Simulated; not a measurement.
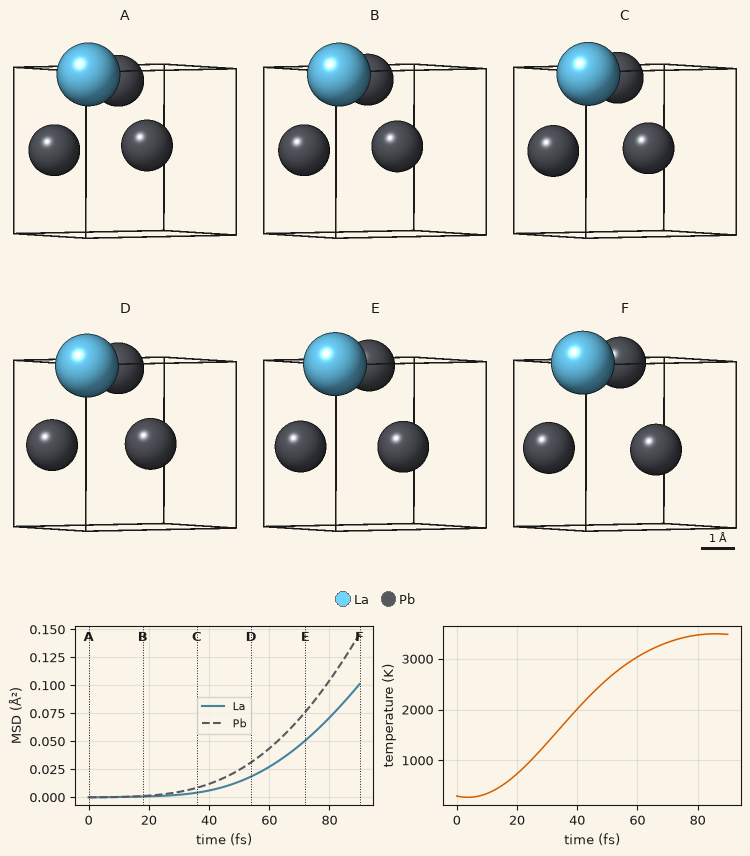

A Born-Oppenheimer molecular dynamics run of a 4-atom cell of LaPb$_{3}$, 90 fs long. Frames (A at 0 fs, B at 18 fs, C at 36 fs, D at 54 fs, E at 72 fs, F at 90 fs) and the history of the run. A spheres-only model of the simulation cell, seen from a free direction.

Method: DFT, PAW plane waves, PBE. Settings: plane-wave cutoff 420 eV; k-point mesh 3 × 3 × 3; cold smearing 0.15 eV; constant energy (NVE); velocities drawn for 300 K; time step 1.5 fs.

**What do the frames and curves show?**

In the second half of the run the atoms are, in the root-mean-square, this far from where they began (common drift taken out): Pb 0.26 Å, La 0.21 Å. The run lasts only 90 fs, too short to tell vibration from diffusion. Over the second half the temperature averages 3137 K (spread ±362 K). The starting point lies high in potential energy, and that energy turns into motion. The potential energy still changes at the end, so equilibrium isn't shown. The potential energy in the second half lies on average 275 meV per atom below the first frame. The first frame is far from relaxed (forces up to 3.1 eV/Å), so much of the motion is the structure settling.

Limits of the set-up: the k-point mesh may be coarse for a cell with partly filled bands.

Timing: the run behind this (4 atoms in its input) needed 91 s on 2 threads of Arm Neoverse V2. Command: `dft run input.yaml --threads 2 --pin off --max-ram 2560MiB --backend cpu --events-out ev --progress --plain --runs-dir out`. The host was shared with other jobs. The program was a development build.
